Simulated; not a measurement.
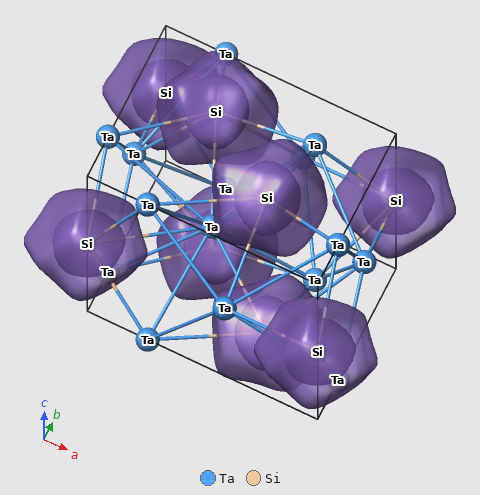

Figure 1: Ta2Si. Isosurface of the ELF at 0.6 (purple), seen at an oblique angle. Core shells and regions of very low density are left out. Sticks mark near contacts.

Space group P-62m; a generated structure, not necessarily the stable one.

Method: DFT PBE, scalar-relativistic, plane waves, PAW.

```
CELL_PARAMETERS angstrom
7.08039 0.00000 0.00000
-3.54020 6.13180 0.00000
0.00000 0.00000 3.40397
ATOMIC_POSITIONS crystal
Ta 0.26224 0.00000 0.00000
Ta 0.73776 0.73776 0.00000
Ta 0.00000 0.26224 0.00000
Ta 0.59663 0.00000 0.50000
Ta 0.00000 0.59663 0.50000
Ta 0.40337 0.40337 0.50000
Si 0.66667 0.33333 0.00000
Si 0.33333 0.66667 0.00000
Si 0.00000 0.00000 0.50000
```

Q: Identify the bonds, lone pairs and shells in this picture.

A: The surface consists of three regions wrapped around Si (the valence shell of each), counted in one cell of 9 atoms. Any copies at cell faces, edges or corners count once. Profiles from the grid: Ta–Si (2.52 Å): the ELF peaks at about 0.65 in the valence shell of Si, 0.9 Å from its nucleus, and is about 0.35 at the midpoint. Ta–Ta (2.92 Å): the ELF is about 0.40 at the midpoint.

Q: Does the calculation give a band gap?

A: It has no gap at the Fermi level at this level of theory.

Time and hardware: the PBE single point behind this (9 atoms in its input) took 8.4 min of wall time on one thread of Intel Xeon at 2.5 GHz (Skylake/Cascade Lake), with a peak memory of 0.94 GiB. Command: `dft run input.yaml --threads 1 --pin off --max-ram 2560MiB --backend cpu --events-out ev --progress --plain --runs-dir out`. The host was shared, and the program was a development build.
